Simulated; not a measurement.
# ZnHgTe2: how the settings move a single-point run, part 2 of 2

Question: which choices in the input matter for ZnHgTe2? The cell is built on a prototype (ordering on zincblende) and needn't be the phase found in nature.

Reference level DFT, PBE, plane waves, PAW. Earlier steps stand in the parts before.

## (8) Variant: occupations.method gaussian, occupations.width 0.05

File input.yaml:

```yaml
crystal:
  lattice:
    - [4.4711742506, 0.0, 0.0]
    - [0.0, 4.4711742506, 0.0]
    - [0.0, 0.0, 6.3731491832]
  atoms:
    - { symbol: Zn, position: [0.0, 0.0, 0.0] }
    - { symbol: Te, position: [0.0, 0.5, 0.2283073839] }
    - { symbol: Hg, position: [0.5, 0.5, 0.5] }
    - { symbol: Te, position: [0.5, 0.0, 0.7716926161] }
kpoints:
  mp_grid: { grid: [4, 4, 4] }
hamiltonian:
  xc: pbe
scf:
  occupations: { method: gaussian, width: 0.05 }
  n_extra_bands: 5
output:
  forces: true
  stress: true
  eigenvalues: true
```

Started as:

```bash
$ dft run input.yaml --threads 4 --pin off --max-ram 3686MiB --backend cpu --events-out ev --progress --plain --runs-dir out
```

What it wrote, cut to the lines that bear on the results:

```text
Warning: RAYON_NUM_THREADS=4 ignored (pool sized by the plan → 4); use --threads N
scf.n_extra_bands = 5 over 32 filled bands (N_el = 64.0): the run solves 37 bands
[...]
Pseudopotentials: kind: paw
Pseudopotential: Zn, paw, valence charge 12, recommended cutoff 420 eV (normal), Zn.paw
Pseudopotential: Te, paw, valence charge 16, recommended cutoff 420 eV (normal), Te.paw
Pseudopotential: Hg, paw, valence charge 20, recommended cutoff 420 eV (normal), Hg.paw
Functional definition: PBE
[...]
Crystal: 4 atoms, lattice volume = 127.408 Å³
Basis set: ecut = 420 eV, 2477 PW (Γ), exchange–correlation on 60×60×90 points (8 copies of the dense FFT grid, shifted against one another)
Bands: 37, of which v1, the nominal top of the filled ones, is band 32 counted from 1 (31 counted from 0)
Symmetry: 8 space group operations
Space group: P-4m2 (ITA 115), of the structure as read, at distance tolerance 5.0e-5 Å
k-points: 18 of 64 (time reversal used)
[...]
SCF iter   1: F=—  HF=-31093.539471 eV  |F-HF|=—  |Δ(HF+E_count)|=         —  Δρ=9.42e-4  dr2=1.92e-3  ethr=1.77e-3  ⟨swp⟩=6.8  Hψ=2620  notcnv=0
[...]
SCF iter   6: F=-31093.539752 eV  HF=-31093.539752 eV  |F-HF|=1.46e-8  |Δ(HF+E_count)|=   1.62e-6  Δρ=7.56e-6  dr2=6.18e-8  ethr=1.56e-10  ⟨swp⟩=8.2  Hψ=3682  notcnv=0
[...]
SCF converged after 6 iterations
Free energy (F): -31093.539752 eV
[...]
E sigma→0 (E₀):  -31093.539323 eV
Entropy (-TS):   -0.000858 eV (-0.214 meV/atom)
Fermi energy:    7.655041 eV
[...]
--- Forces (eV/Å), atoms counted from 1 ---
  atom   1  Zn    -0.00000000     0.00000000     0.00000000
  atom   2  Te     0.00000000     0.00000000    -0.02424922
  atom   3  Hg    -0.00000000     0.00000000     0.00000000
  atom   4  Te     0.00000000     0.00000000     0.02424922
[...]
--- Stress (GPa, compression-positive) ---
        1.621837       0.000000      -0.000000
        0.000000       1.621837       0.000000
       -0.000000       0.000000       1.335637
  P = ⅓ Tr σ = 1.5264 GPa (15.264 kbar)
--- Band table (eV; the first three rows and the last of 18) ---
[...]
```

It took 2 s on 4 threads of Arm Neoverse V1, shared host; peak memory 0.42 GiB.

Changing the smearing hardly moves the energy: 0.0 meV/atom. Cost: 6 SCF cycles against 8.

## (9) Variant: ecutwfc 300

File input.yaml:

```yaml
crystal:
  lattice:
    - [4.4711742506, 0.0, 0.0]
    - [0.0, 4.4711742506, 0.0]
    - [0.0, 0.0, 6.3731491832]
  atoms:
    - { symbol: Zn, position: [0.0, 0.0, 0.0] }
    - { symbol: Te, position: [0.0, 0.5, 0.2283073839] }
    - { symbol: Hg, position: [0.5, 0.5, 0.5] }
    - { symbol: Te, position: [0.5, 0.0, 0.7716926161] }
kpoints:
  mp_grid: { grid: [4, 4, 4] }
hamiltonian:
  xc: pbe
scf:
  occupations: { method: fermi_dirac, width: 0.02 }
  n_extra_bands: 5
output:
  forces: true
  stress: true
  eigenvalues: true
basis:
  ecutwfc: 300
```

Started as:

```bash
$ dft run input.yaml --threads 4 --pin off --max-ram 3686MiB --backend cpu --events-out ev --progress --plain --runs-dir out
```

What it wrote, cut to the lines that bear on the results:

```text
Warning: basis.ecutwfc = 300 eV is below the records' recommended 420 eV, and the density's cutoff is lower with it unless basis.ecutrho_ratio is high enough to keep the records' density cutoff: compare with a run at a higher cutoff
Warning: RAYON_NUM_THREADS=4 ignored (pool sized by the plan → 4); use --threads N
scf.n_extra_bands = 5 over 32 filled bands (N_el = 64.0): the run solves 37 bands
[...]
Pseudopotentials: kind: paw
Pseudopotential: Zn, paw, valence charge 12, recommended cutoff 420 eV (normal), Zn.paw
Pseudopotential: Te, paw, valence charge 16, recommended cutoff 420 eV (normal), Te.paw
Pseudopotential: Hg, paw, valence charge 20, recommended cutoff 420 eV (normal), Hg.paw
Functional definition: PBE
[...]
Crystal: 4 atoms, lattice volume = 127.408 Å³
Basis set: ecut = 300 eV, 1475 PW (Γ), exchange–correlation on 54×54×80 points (8 copies of the dense FFT grid, shifted against one another)
Bands: 37, of which v1, the nominal top of the filled ones, is band 32 counted from 1 (31 counted from 0)
Symmetry: 8 space group operations
Space group: P-4m2 (ITA 115), of the structure as read, at distance tolerance 5.0e-5 Å
k-points: 18 of 64 (time reversal used)
[...]
SCF iter   1: F=—  HF=-31093.187353 eV  |F-HF|=—  |Δ(HF+E_count)|=         —  Δρ=3.23e-3  dr2=6.02e-3  ethr=1.77e-3  ⟨swp⟩=6.7  Hψ=2586  notcnv=0
[...]
SCF iter   7: F=-31093.181828 eV  HF=-31093.181828 eV  |F-HF|=1.04e-7  |Δ(HF+E_count)|=   6.52e-7  Δρ=5.65e-6  dr2=9.36e-8  ethr=1.56e-10  ⟨swp⟩=8.3  Hψ=2639  notcnv=0
[...]
SCF converged after 7 iterations
Free energy (F): -31093.181828 eV
[...]
E sigma→0 (E₀):  -31093.181403 eV
Entropy (-TS):   -0.000850 eV (-0.213 meV/atom)
Fermi energy:    7.655168 eV
[...]
--- Forces (eV/Å), atoms counted from 1 ---
  atom   1  Zn    -0.00000000     0.00000000     0.00000000
  atom   2  Te     0.00000000     0.00000000    -0.01444053
  atom   3  Hg    -0.00000000     0.00000000     0.00000000
  atom   4  Te     0.00000000     0.00000000     0.01444053
[...]
--- Stress (GPa, compression-positive) ---
        1.782533       0.000000      -0.000000
        0.000000       1.782533       0.000000
       -0.000000       0.000000       1.498875
  P = ⅓ Tr σ = 1.6880 GPa (16.880 kbar)
--- Band table (eV; the first three rows and the last of 18) ---
[...]
```

It took 1.4 s on 4 threads of Arm Neoverse V1, shared host; peak memory 0.37 GiB.

Changing the cutoff moves the energy by +89.5 meV/atom. The lower cutoff gives the higher energy: the smaller basis describes the state less well. The log warns that the cutoff is under what these potentials recommend, so the shift is basis error. Cost: 7 SCF cycles against 8, 1.4 s against 2.1 s.

## (10) Changed: xc pbesol

File input.yaml:

```yaml
crystal:
  lattice:
    - [4.4711742506, 0.0, 0.0]
    - [0.0, 4.4711742506, 0.0]
    - [0.0, 0.0, 6.3731491832]
  atoms:
    - { symbol: Zn, position: [0.0, 0.0, 0.0] }
    - { symbol: Te, position: [0.0, 0.5, 0.2283073839] }
    - { symbol: Hg, position: [0.5, 0.5, 0.5] }
    - { symbol: Te, position: [0.5, 0.0, 0.7716926161] }
kpoints:
  mp_grid: { grid: [4, 4, 4] }
hamiltonian:
  xc: pbesol
scf:
  occupations: { method: fermi_dirac, width: 0.02 }
  n_extra_bands: 5
output:
  forces: true
  stress: true
  eigenvalues: true
```

Started as:

```bash
$ dft run input.yaml --threads 4 --pin off --max-ram 3686MiB --backend cpu --events-out ev --progress --plain --runs-dir out
```

What it wrote, cut to the lines that bear on the results:

```text
Warning: RAYON_NUM_THREADS=4 ignored (pool sized by the plan → 4); use --threads N
scf.n_extra_bands = 5 over 32 filled bands (N_el = 64.0): the run solves 37 bands
[...]
Pseudopotentials: kind: paw
Pseudopotential: Zn, paw, valence charge 12, recommended cutoff 420 eV (normal), Zn.paw
Pseudopotential: Te, paw, valence charge 16, recommended cutoff 420 eV (normal), Te.paw
Pseudopotential: Hg, paw, valence charge 20, recommended cutoff 420 eV (normal), Hg.paw
Functional definition: PBEsol
[...]
Crystal: 4 atoms, lattice volume = 127.408 Å³
Basis set: ecut = 420 eV, 2477 PW (Γ), exchange–correlation on 60×60×90 points (8 copies of the dense FFT grid, shifted against one another)
Bands: 37, of which v1, the nominal top of the filled ones, is band 32 counted from 1 (31 counted from 0)
Symmetry: 8 space group operations
Space group: P-4m2 (ITA 115), of the structure as read, at distance tolerance 5.0e-5 Å
k-points: 18 of 64 (time reversal used)
[...]
SCF iter   1: F=—  HF=-30752.916659 eV  |F-HF|=—  |Δ(HF+E_count)|=         —  Δρ=2.74e-3  dr2=1.15e-2  ethr=1.77e-3  ⟨swp⟩=7.1  Hψ=2658  notcnv=0
[...]
SCF iter   6: F=-30752.913626 eV  HF=-30752.913626 eV  |F-HF|=2.23e-8  |Δ(HF+E_count)|=   4.85e-7  Δρ=7.45e-6  dr2=5.81e-8  ethr=1.56e-10  ⟨swp⟩=8.2  Hψ=3489  notcnv=0
[...]
SCF converged after 6 iterations
Free energy (F): -30752.913626 eV
[...]
E sigma→0 (E₀):  -30752.913052 eV
Entropy (-TS):   -0.001149 eV (-0.287 meV/atom)
Fermi energy:    7.476856 eV
[...]
--- Forces (eV/Å), atoms counted from 1 ---
  atom   1  Zn    -0.00000000     0.00000000     0.00000000
  atom   2  Te     0.00000000     0.00000000     0.02325532
  atom   3  Hg    -0.00000000     0.00000000     0.00000000
  atom   4  Te     0.00000000     0.00000000    -0.02325532
[...]
--- Stress (GPa, compression-positive) ---
       -0.844998       0.000000      -0.000000
        0.000000      -0.844998       0.000000
       -0.000000       0.000000      -1.180181
  P = ⅓ Tr σ = -0.9567 GPa (-9.567 kbar)
--- Band table (eV; the first three rows and the last of 18) ---
[...]
```

Run time: 2 s. Hardware: 4 threads of Arm Neoverse V1, shared host; peak memory 0.43 GiB.

After a change of functional the difference of the totals has no physical meaning; the pressure goes from 1.5 to -1.0 GPa and the gap on the mesh closes (it was 0.06 eV). At this fixed cell a lower pressure means that this functional prefers a smaller volume than the reference.

## (11) All runs together

The summary covers parts 1 to 2.

| run | ending | energy change | pressure (GPa) | gap (eV) | force (eV/Å) | cycles | time |
| --- | --- | --- | --- | --- | --- | --- | --- |
| reference | converged | 0 | 1.5 | 0.06 | 0.02 | 8 | 2.1 s |
| 1: ecutwfc 500 | converged | -1.4 meV/atom | 1.5 | 0.06 | 0.02 | 8 | 2.9 s |
| 2: occupations.method fixed, width left out | converged | 0.0 meV/atom (σ→0) | 1.5 | 0.06 | 0.02 | 7 | 2.2 s |
| 3: eigensolver.kind dense | refused | - | - | - | - | - | 0.15 s |
| 4: occupations.method gaussian, occupations.width 0.05 | converged | 0.0 meV/atom (σ→0) | 1.5 | 0.06 | 0.02 | 6 | 2 s |
| 5: ecutwfc 300 | converged | +89.5 meV/atom | 1.7 | 0.06 | 0.01 | 7 | 1.4 s |
| 6: xc pbesol | converged | not comparable | -1.0 | 0.00 | 0.02 | 6 | 2 s |

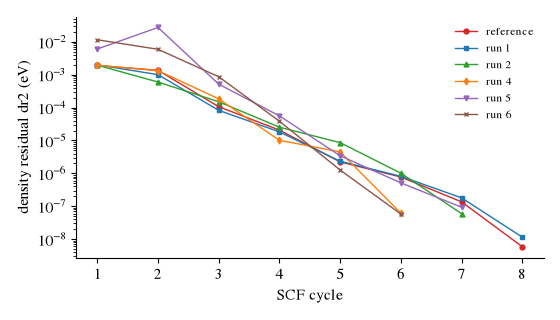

Residual by cycle in the longest SCF loop of each run; runs are numbered as in the table.

**Reading.** Run 5 ran under the cutoff that the potentials recommend, as the log warns, so basis error is mixed into its values. Of the variants the dearest is «ecutwfc 500» (2.9 s), the cheapest «ecutwfc 300» (1.4 s), on a shared host. The gap of the reference lacks spin-orbit coupling, though the cell holds Te and Hg. 1 of the 6 altered inputs did not end normally.
